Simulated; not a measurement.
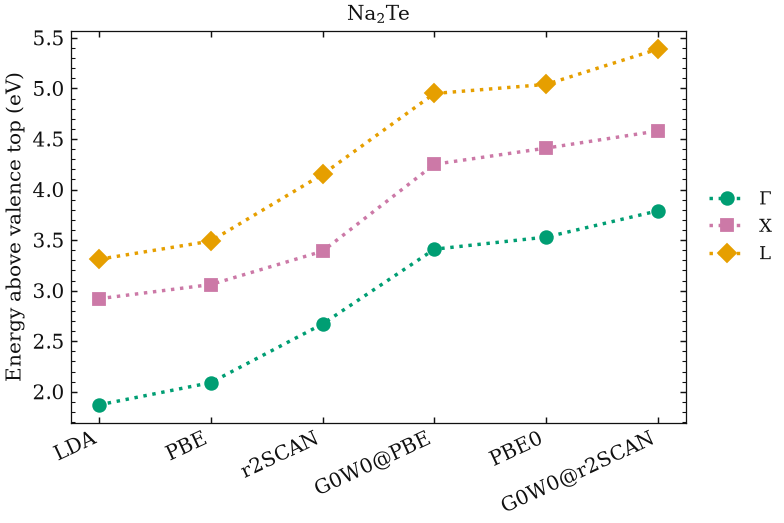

Lowest conduction level at each named k point, counted from the valence-band top at Γ, by several methods on one cell of antifluorite-type Na2Te, space group Fm-3m, 3 atoms in the primitive cell, relaxed with r2SCAN; cubic a = 7.278 Å. All runs are without spin-orbit coupling and carry no moments.

Question: Does G0W0@PBE shift these levels rigidly from PBE?

Answer: The shifts are +1.32 eV at Γ, +1.19 eV at X and +1.46 eV at L: a spread of 0.27 eV on a mean of 1.32 eV, so one shift describes them only roughly.

Question: How do the methods rank at Γ?

Answer: From low to high: LDA 1.87, PBE 2.09, r2SCAN 2.67, G0W0@PBE 3.41, PBE0 3.53, G0W0@r2SCAN 3.79 eV.

Question: Do the methods agree on which of these conduction levels is lowest?

Answer: Yes: all put it at Γ.

| method | program | Γ (eV) | X (eV) | L (eV) |
| --- | --- | --- | --- | --- |
| LDA | unnamed code | 1.87 | 2.92 | 3.31 |
| PBE | unnamed code | 2.09 | 3.06 | 3.49 |
| r2SCAN | unnamed code | 2.67 | 3.39 | 4.15 |
| G0W0@PBE | unnamed code | 3.41 | 4.25 | 4.95 |
| PBE0 | unnamed code | 3.53 | 4.41 | 5.04 |
| G0W0@r2SCAN | unnamed code | 3.79 | 4.58 | 5.39 |

Settings. LDA: built-in PAW set, 6×6×6 k mesh, 420 eV cutoff, fixed occupations. PBE: built-in PAW set, 6×6×6 k mesh, 420 eV cutoff, Fermi-Dirac smearing of 0.02 eV. r2SCAN: built-in PAW set, 6×6×6 k mesh, 500 eV cutoff, fixed occupations. G0W0@PBE: PBE, built-in PAW set, 4×4×4 k mesh, 420 eV cutoff, fixed occupations, G0W0 with empty bands 287, screening cutoff 120 eV and frequency treatment contour deformation. PBE0: built-in PAW set, 4×4×4 k mesh, 420 eV cutoff, fixed occupations. G0W0@r2SCAN: r2SCAN, built-in PAW set, 4×4×4 k mesh, 500 eV cutoff, fixed occupations, G0W0 with empty bands 362, screening cutoff 140 eV and frequency treatment contour deformation.

These are six of the 10 methods that were run on this cell. Spin-orbit coupling is left out, which matters for Te. The cell was built by a generator and needn't be a form met in nature. LDA, r2SCAN, PBE0 and G0W0@r2SCAN: the PAW data sets were made with another functional. LDA, GGA and most meta-GGA functionals understate gaps. G0W0@PBE and G0W0@r2SCAN: the k mesh is thin for GW. PBE0: the k mesh is thin for exact exchange. The GW runs differ in bands or cutoffs. The GW values are at finite bands, cutoffs and mesh, short of the basis limit.

Time and hardware: 6 timed runs behind this (inputs of 3 atoms) took 1.8 to 91 s of wall time each (median 30 s), on 2 threads of Arm Neoverse V1 or Intel Xeon 6975P-C (Granite Rapids). Among them: LDA single point, 1.8 s; PBE band structure, 2.8 s; r2SCAN single point, 4.3 s; PBE0 single point, 55 s. Launch command of the longest: `dft run input.yaml --threads 2 --pin off --max-ram 2211MiB --backend cpu --events-out ev --progress --plain --runs-dir out`. Each time covers all that its run computed. The hosts were shared, so the times are rough. The program was a development build.
